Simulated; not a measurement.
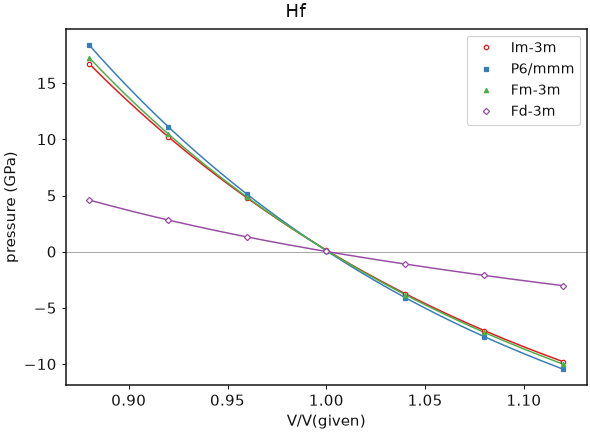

The picture above shows the pressure against V/V(given), with one curve for each structure, for Hf.

Method: plane-wave DFT, scalar-relativistic PAW made under PBE with cores redone for the functional, no dispersion; the given relaxed cell is scaled uniformly, energy at zero smearing counts from the unscaled cell, pressure at the given Fermi-Dirac smearing is positive in compression. Level: PBEsol, no spin polarisation.

wave cutoff 420 eV; smearing width 0.1 eV.

Settings that differ: Im-3m: k mesh 14×14×14; P6/mmm: k mesh 8×8×12; Fm-3m: k mesh 14×14×14; Fd-3m: k mesh 10×10×10; V(given) differs: Im-3m 21.29 Å³/atom, P6/mmm 21.39 Å³/atom, Fm-3m 21.58 Å³/atom, Fd-3m 32.37 Å³/atom.

### For Im-3m: read off the course of the pressure.

It falls from 16.72 GPa at V/V(given) 0.88 to −9.79 GPa at 1.12, and changes sign near 1.00.

### For P6/mmm: read off the course of the pressure.

It falls from 18.39 GPa at V/V(given) 0.88 to −10.46 GPa at 1.12, and changes sign near 1.00.

The computed values:

Im-3m:
| V/V(given) | pressure (GPa) |
| --- | --- |
| 0.88 | 16.72 |
| 0.92 | 10.23 |
| 0.96 | 4.77 |
| 1.00 | 0.15 |
| 1.04 | −3.74 |
| 1.08 | −7.02 |
| 1.12 | −9.79 |

P6/mmm:
| V/V(given) | pressure (GPa) |
| --- | --- |
| 0.88 | 18.39 |
| 0.92 | 11.12 |
| 0.96 | 5.10 |
| 1.00 | 0.09 |
| 1.04 | −4.09 |
| 1.08 | −7.56 |
| 1.12 | −10.46 |

Fm-3m:
| V/V(given) | pressure (GPa) |
| --- | --- |
| 0.88 | 17.26 |
| 0.92 | 10.48 |
| 0.96 | 4.84 |
| 1.00 | 0.13 |
| 1.04 | −3.83 |
| 1.08 | −7.18 |
| 1.12 | −10.01 |

Fd-3m:
| V/V(given) | pressure (GPa) |
| --- | --- |
| 0.88 | 4.60 |
| 0.92 | 2.82 |
| 0.96 | 1.31 |
| 1.00 | 0.02 |
| 1.04 | −1.10 |
| 1.08 | −2.11 |
| 1.12 | −3.02 |

Run times: 28 timed runs behind this (PBEsol equation of state) took 1.1 to 6.4 s of wall time each (median 1.8 s), on 2 threads of Arm Neoverse V2 or Intel Xeon 6975P-C (Granite Rapids), where recorded. Some hosts were shared, and the program was a development build.
